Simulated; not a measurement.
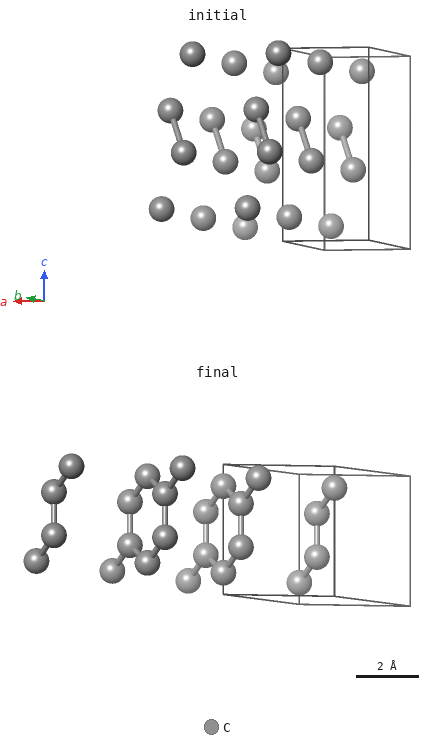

The structure of solid C (built on the iodine_64 type) (coarse preliminary run) before (top) and after (bottom) a relaxation, at one scale.

The picture is a ball-and-stick view of the cell of the calculation, repeated 2 × 3 × 1 with one cell outlined, seen from a free direction.

Case: iodine type (Cmce, No. 64).

The calculation used DFT r2SCAN, scalar-relativistic, plane waves, PAW.

Input
```yaml
crystal:
  lattice:
    - [2.3419446424, -1.5478462523, 0.0]
    - [2.3419446424, 1.5478462523, 0.0]
    - [0.0, 0.0, 6.3140506141]
  atoms:
    - { symbol: C, position: [0.85, 0.15, 0.117] }
    - { symbol: C, position: [0.65, 0.35, 0.617] }
    - { symbol: C, position: [0.15, 0.85, 0.883] }
    - { symbol: C, position: [0.35, 0.65, 0.383] }
basis:
  ecutwfc: 500
kpoints:
  mp_grid: { grid: [6, 6, 4] }
hamiltonian:
  xc: r2scan
scf:
  occupations: { method: gaussian, width: 0.1 }
  lower_state_search: "off"
output:
  forces: true
  stress: true
  eigenvalues: true
relax:
  adjacent_minimum: "off"
  f_tol: 0.04
  max_steps: 70
  cell: { stress_tol: 0.4 }
```

What changed between the two?

Answer. After 16 accepted moves (18 points after the start) the energy has fallen by 18.356 eV per cell of the calculation. Largest force component: 2.3 eV/Å at the start, 0.0048 eV/Å at the end. Pressure: −36.48 GPa at the start and −0.11 GPa at the end. The SCF was repeated twice at an unchanged geometry on a basis and grid sized afresh for the cell, which shifted the energy by 64.0 meV per cell of the calculation at most. The largest moves relative to the cell, 0.43 Å, are those of C1, C2, C3 and C4. C3 goes along [−3 3 −1]. Cell: a = b 2.807 → 3.642 Å (+29.7 %), c 6.314 → 4.256 Å (−32.6 %), γ 66.9° → 39.4°. Volume −21.7 %. Near-neighbour distances that change, for instance: C1–C4 2.284 → 1.418 Å, C1–C3 1.745 → 1.421 Å. New near contacts form: C1–C4 (2.28 → 1.42 Å), C2–C3 (2.28 → 1.42 Å). The space group (tolerance 0.01 Å) goes from Cmce (No. 64) to Fmmm (No. 69).

The r2SCAN cell relaxation behind this (4 atoms in its input) took 29 s (wall time) on one thread (processor not recorded). The program was a development build.
